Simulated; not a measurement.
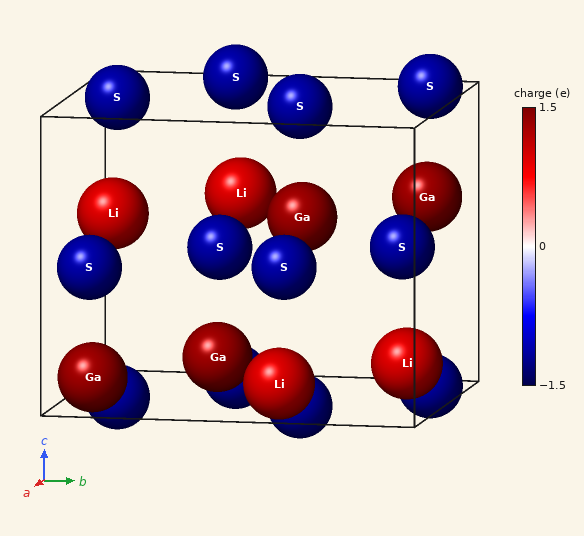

We look at a spheres-only model of the crystal slightly off an axis. The simulation cell is drawn as a box. The atoms of this LiGaS$_{2}$ cell are coloured by their Bader charge.

Level of theory and settings: DFT, PAW plane waves, PBE, wavefunction cutoff 420 eV, a 4×4×4 k-point grid, Methfessel-Paxton smearing of 0.14 eV, no spin polarisation.

Question: Give the charges by element.

Answer: Most positive: Ga; most negative: S. Charges: about Li +0.9 e; Ga +1.3 e; S -1.1 e.

The geometry is that of a generated cell, made by putting these elements into a known structure type (the compound may or may not exist in this form), without relaxation. The program was used for an electronic-structure calculation on it.

Run time: the run behind this (16 atoms in its input) took 4.3 min (wall time) on one thread (processor not recorded). The program was a development build.
